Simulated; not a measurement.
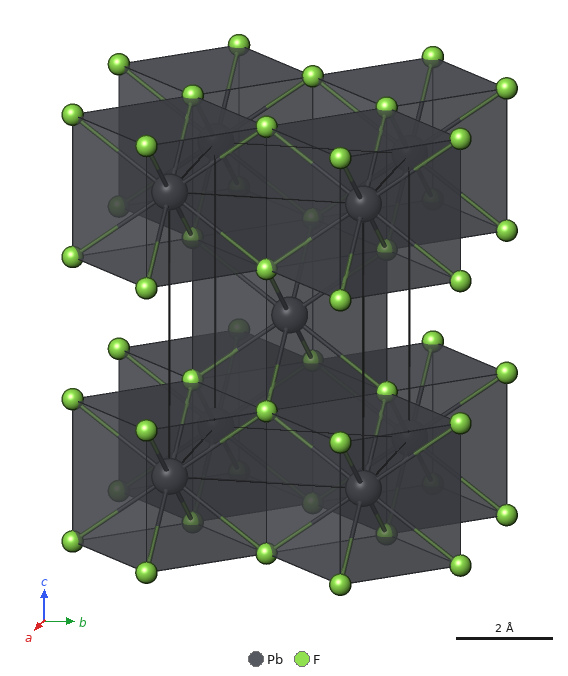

We look at a polyhedral model of the crystal slightly off an axis. One conventional unit cell is framed, with atoms on its boundary repeated. A few atoms beyond the faces are included.

PbF₂, space group I4/mmm (No. 139), a = 4.187 Å, b = 4.187 Å, c = 6.189 Å, α = 90.00°, β = 90.00°, γ = 90.00°. Starting structure: a structure type filled with these elements by a generator (whether the compound takes this form wasn't checked). The cell was then strained or its atoms displaced on purpose. It was run through an electronic-structure code as a DFT input.

This one geometry was computed with an electronic-structure code (DFT, plane waves, PAW) at three levels of theory: r2SCAN, HSE06 and PBE. It was relaxed with r2SCAN and then strained.

> Which level gives the highest pressure at this volume, and what does that say about its equilibrium volume?

Highest: PBE (-0.3 GPa), which points to the largest equilibrium volume. Lowest, with the smallest volume: r2SCAN (-3.1 GPa). Levels within 0.5 GPa of each other can't be told apart.

> How does the band gap change with the level of theory?

PBE: a gap of 4.31 eV, indirect; r2SCAN: a gap of 4.82 eV, indirect; HSE06: a gap of 5.63 eV, indirect.

> Collect the results in a table.

| level | cutoff (eV) | k-mesh of the run's cell | gap (eV) | pressure (GPa) |
| --- | --- | --- | --- | --- |
| r2SCAN | 500 | 8×8×8 | 4.82 | -3.1 |
| HSE06 | 420 | 6×6×6 | 5.63 | -1.9 |
| PBE | 420 | 8×8×8 | 4.31 | -0.3 |

Gaps are taken on the k-mesh, the band path or extra points of each run.

Wall time of the runs with 3 atoms in the input: PBE single point, 1.1 s; r2SCAN single point, 3.5 s; HSE06 single point, 50 s. They ran on 4 threads of Arm Neoverse V1. Launch command: `dft run input.yaml --threads 4 --pin off --max-ram 3686MiB --backend cpu --events-out ev --progress --plain --runs-dir out`. The times give a sense of scale, and aren't a controlled comparison. The hosts were shared, so the times are rough. The program was a development build.
